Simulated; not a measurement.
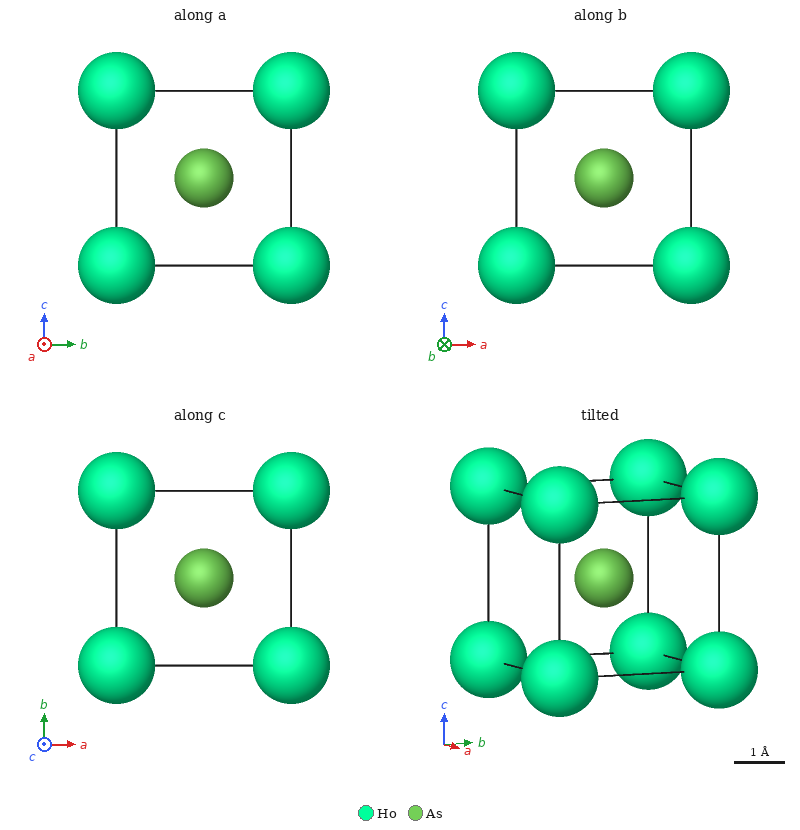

The image is a spheres-only drawing of a crystal, viewed along the a axis, along the b axis, along the c axis and slightly off an axis. Lines trace the edges of the conventional unit cell.

Lattice parameters: a = 3.560 Å, b = 3.560 Å, c = 3.560 Å, α = 90.00°, β = 90.00°, γ = 90.00°.

Question: Put the structure into a table of Wyckoff sites.

Answer: Space group Pm-3m (No. 221).
```csv
atom,site,x,y,z
Ho,1a,0.0000,0.0000,0.0000
As,1b,0.5000,0.5000,0.5000
```

Its origin is a structure type filled with these elements by a generator (whether the compound takes this form wasn't checked). Earlier steps of the study, as a rule a relaxation of our own, may have changed the cell and positions, so they can lie some per cent off the listed ones. It went into a calculation with the program.

A run of the PBE+U single point behind this (2 atoms in its input) took 3.4 s (wall time) on 2 threads of Arm Neoverse V2, with a peak memory of 0.43 GiB. The host was shared with other jobs. The program was a development build.
